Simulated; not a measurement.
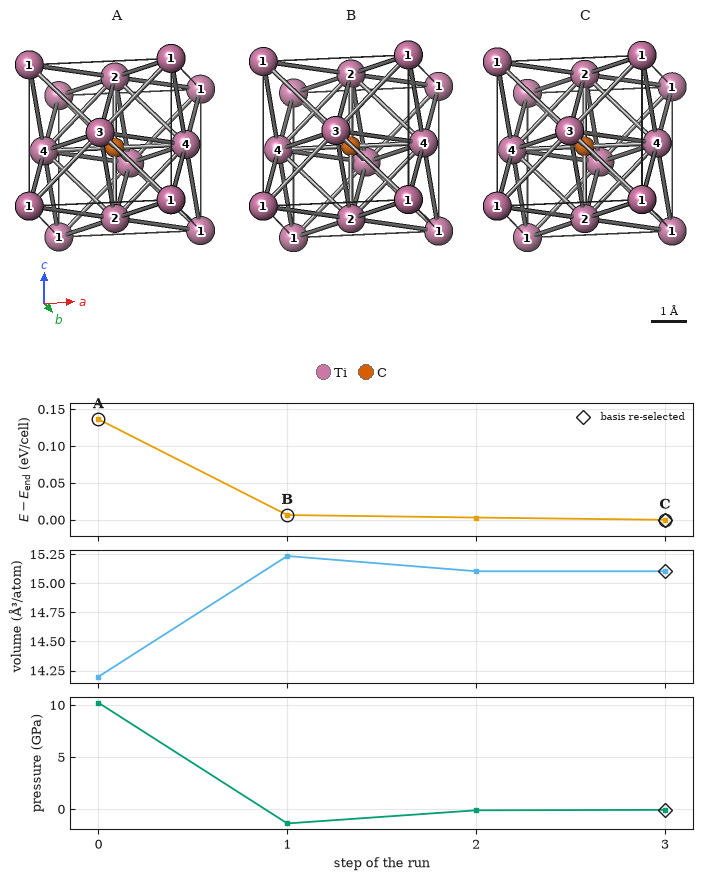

Frames of a relaxation of solid Ti$_{4}$C (a generated structure, set up in Pm-3m) (coarse preliminary run), marked on the history of the run. Style: ball-and-stick. Shown: the cell of the calculation, from a free direction.

Level of theory: DFT PBE, scalar-relativistic, plane waves, PAW.

Input
```yaml
crystal:
  lattice:
    - [4.14053545, 0.0, 0.0]
    - [0.0, 4.14053545, 0.0]
    - [0.0, 0.0, 4.14053545]
  atoms:
    - { symbol: Ti, position: [0.0, 0.0, 0.0] }
    - { symbol: Ti, position: [0.5, 0.5, 0.0] }
    - { symbol: Ti, position: [0.5, 0.0, 0.5] }
    - { symbol: Ti, position: [0.0, 0.5, 0.5] }
    - { symbol: C, position: [0.5, 0.5, 0.5] }
basis:
  ecutwfc: 420
kpoints:
  mp_grid: { grid: [4, 4, 4] }
hamiltonian:
  xc: pbe
scf:
  occupations: { method: gaussian, width: 0.1 }
  lower_state_search: "off"
output:
  forces: true
  stress: true
  eigenvalues: true
relax:
  adjacent_minimum: "off"
  f_tol: 0.04
  max_steps: 70
  cell: { stress_tol: 0.4 }
```

Command:
```bash
dft run input.yaml --threads 1 --pin off --max-ram 2560MiB --backend cpu --events-out ev --progress --plain --runs-dir out
```

### Describe the path.

No atom moves by more than 0.005 Å relative to the cell. The volume changes by +6.4 %, with a = b = c 4.141 → 4.227 Å (+2.1 %). Some distances before and after: Ti1–Ti2 2.928 → 2.989 Å, Ti2–C5 2.070 → 2.113 Å. The space group stays Pm-3m (No. 221). Over 2 accepted moves (3 points after the start) the energy falls by 0.136 eV per cell of the calculation. All forces vanish by symmetry, so only the cell relaxes. Pressure: 10.22 GPa at the start and −0.07 GPa at the end. The SCF was repeated once at an unchanged geometry on a basis and grid sized afresh for the cell, which shifted the energy by 3.1 meV per cell of the calculation at most. Cost: 11 s on 1 thread of Intel(R) Xeon(R) Processor @ 2.70GHz (shared host), peak memory 0.37 GiB. Energy changes below include the shifts from bases selected anew. From step 0 to 1: volume +7.3 %, energy −0.130 eV per cell of the calculation. From step 1 to 3: volume −0.9 %, energy −6.5 meV per cell of the calculation.

Limits of the set-up: the k-point mesh may be coarse for a cell with partly filled bands.
